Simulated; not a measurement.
# AlAs: what the fields show

The calculation's input:

```
crystal:
  lattice:
    - [4.2073290267, 0.0, 0.0]
    - [-2.1036645134, 3.4701464945, 0.0]
    - [0.0, 0.0, 6.5841379821]
  atoms:
    - { symbol: Al, position: [0.3347607823, 0.6695215647, -0.0013360756] }
    - { symbol: Al, position: [0.6652392177, 0.3304784353, 0.4986639244] }
    - { symbol: As, position: [0.3269168681, 0.6538337362, 0.3763360756] }
    - { symbol: As, position: [0.6730831319, 0.3461662638, 0.8763360756] }
kpoints:
  mp_grid: { grid: [12, 12, 4] }
  band_path:
    path:
      - [0.0, 0.0, 0.0]
      - [0.5, 0.0, 0.0]
      - [0.3333333333, 0.3333333333, 0.0]
      - [0.0, 0.0, 0.5]
      - [0.5, 0.0, 0.5]
      - [0.3333333333, 0.3333333333, 0.5]
    npoints: 1
hamiltonian:
  xc: pbe
scf:
  occupations: { method: fermi_dirac, width: 0.02 }
  n_extra_bands: 5
output:
  forces: true
  stress: true
  eigenvalues: true
  write_density: true
  write_potential: true
  elf: true
  volumetric_format: npy
```

Run with:

```sh
dft run input.yaml --threads 4 --pin off --max-ram 4608MiB --backend cpu --events-out ev --progress --plain --runs-dir out
```

Below, planes, directions and counts refer to the conventional cell (a = 4.21 Å, b = 6.94 Å, c = 6.58 Å, α = 90.00°, β = 90.00°, γ = 90.00°).

Space group Cmc2₁; started from the wurtzite prototype, which need not be the ambient phase; changed on purpose from its base cell (uniaxial x strain +5.0%).

The calculation used DFT, PBE, plane waves, PAW.

In a PAW calculation such maps are meaningful between the atoms, not at the nuclei.

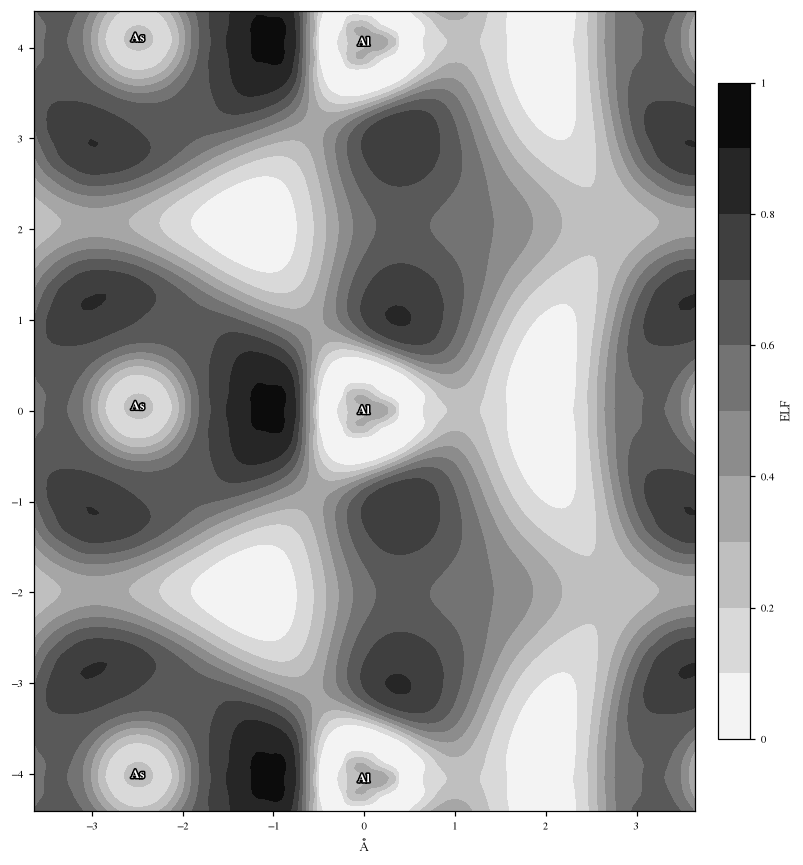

Figure 1. ELF on the (110) plane of the conventional cell.

**What do the fields say about this system?**

The section cuts through Al and As sites. Al–As (2.49 Å): the ELF peaks at about 0.95 between the atoms (localised, covalent bonding).

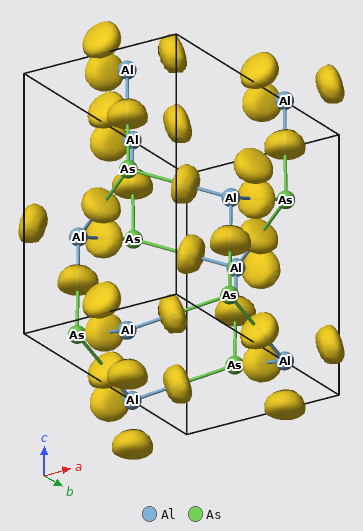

Figure 2. Isosurface of the electron localisation function at 0.85 (yellow), seen at an oblique angle. Core shells and regions of very low density are left out. Sticks mark near contacts.

**Identify the bonds, lone pairs and shells in this picture.**

The surface consists of 16 regions between bonded Al–As atoms (shared pairs), counted in one cell of 8 atoms. Any copies at cell faces, edges or corners count once.


Al–As (2.48 Å): the ELF peaks at about 0.90 between the atoms, as expected for localised, covalent bonding.

**Metal or insulator at this level of theory?**

It is gapped, with a Kohn–Sham gap of 1.3 eV at the computed k-points, an upper bound to the gap of this method.

Run time: the PBE single point behind this (4 atoms in its input) needed 9.2 s (wall time) on 4 threads of Arm Neoverse V1, with a peak memory of 0.52 GiB. The host was shared, so the time is rough. The program was a development build.
